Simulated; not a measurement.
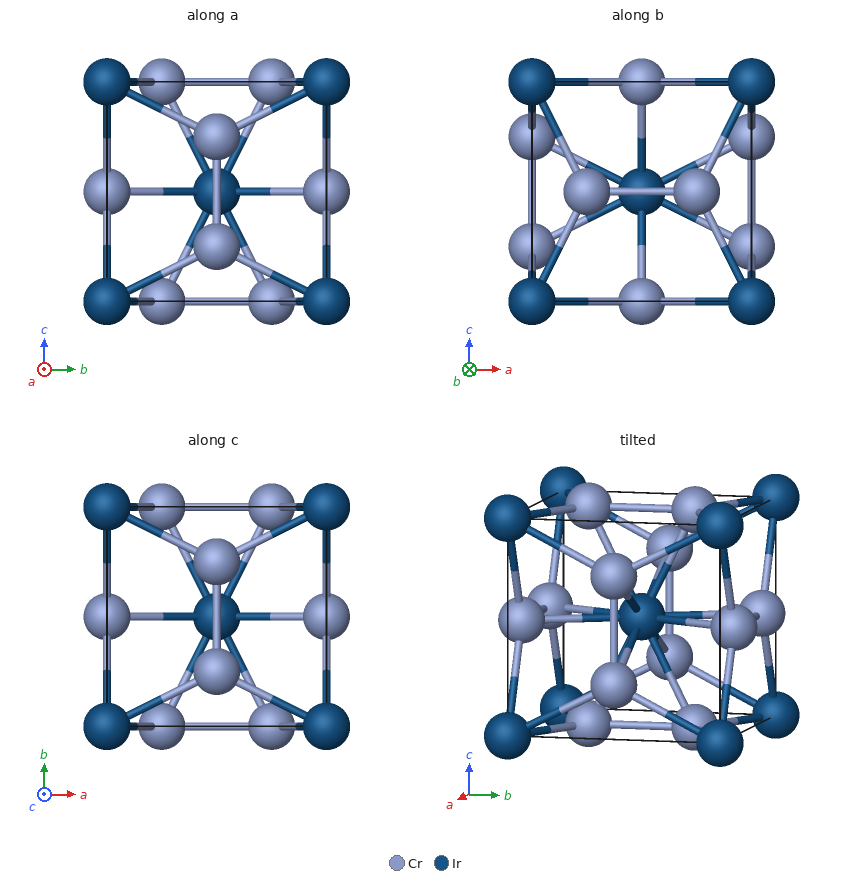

The figure gives a ball-and-stick picture of the atoms, viewed along the a axis, along the b axis, along the c axis and slightly off an axis. The box is the conventional unit cell; atoms on or close to its faces, edges and corners are drawn wherever they repeat.

Lattice parameters: a = 4.623 Å, b = 4.623 Å, c = 4.623 Å, α = 90.00°, β = 90.00°, γ = 90.00°. Put a along x and b in the xy plane.

> Put the structure into a POSCAR file.

```
Cr Ir
1.0
     4.623    0.000    0.000
     0.000    4.623    0.000
     0.000    0.000    4.623
Cr Ir
6 2
Direct
  0.2500 0.0000 0.5000
  0.5000 0.7500 0.0000
  0.7500 0.0000 0.5000
  0.5000 0.2500 0.0000
  0.0000 0.5000 0.7500
  0.0000 0.5000 0.2500
  0.0000 0.0000 0.0000
  0.5000 0.5000 0.5000
```

Where the cell comes from: a generated cell, made by putting these elements into a known structure type (the compound may or may not exist in this form). No relaxation was applied. The program was used for an electronic-structure calculation on it.

At this level of theory the cell isn't at rest (compressed, at 4 GPa), so its distances can differ from those at equilibrium, the more so the softer the solid.

Timing: the run behind this (8 atoms in its input) took 78 s on one thread (processor not recorded). The program was a development build.
